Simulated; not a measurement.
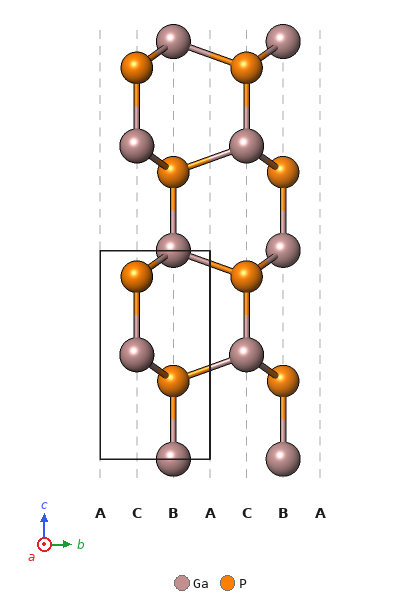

The picture looks along a close-packed row of the hexagonal mesh; c points upwards. The dashed lines mark the three columns A (0, 0), B (1/3, 2/3) and C (2/3, 1/3). The sequence starts with the first layer at or above the cell's origin.

GaP: the end point of a relaxation with DFT, PBE, PAW with the program's default frozen-core files, scalar-relativistic; the starting structure was generated, so it need not be a known form of this composition.

Q: Give the sequence of layers in one repeat, with element and column.

A: Ga(B) – P(B) – Ga(C) – P(C) (four layers in 6.40 Å).

Q: How are the P layers alone stacked?

A: P layers alone: BC, the hexagonal close-packed type.

Q: Which positions between or in the P layers do the other atoms fill?

A: Ga: two tetrahedral sites, counted in one hexagonal cell.

Q: What short polytype symbol fits?

A: Polytype symbol 2H, the symbol of a tetrahedral polytype (number of double layers in the repeat and lattice).

Cost: the run behind this (4 atoms in its input) needed 50 s (wall time) on one thread (processor not recorded). The program was a development build.
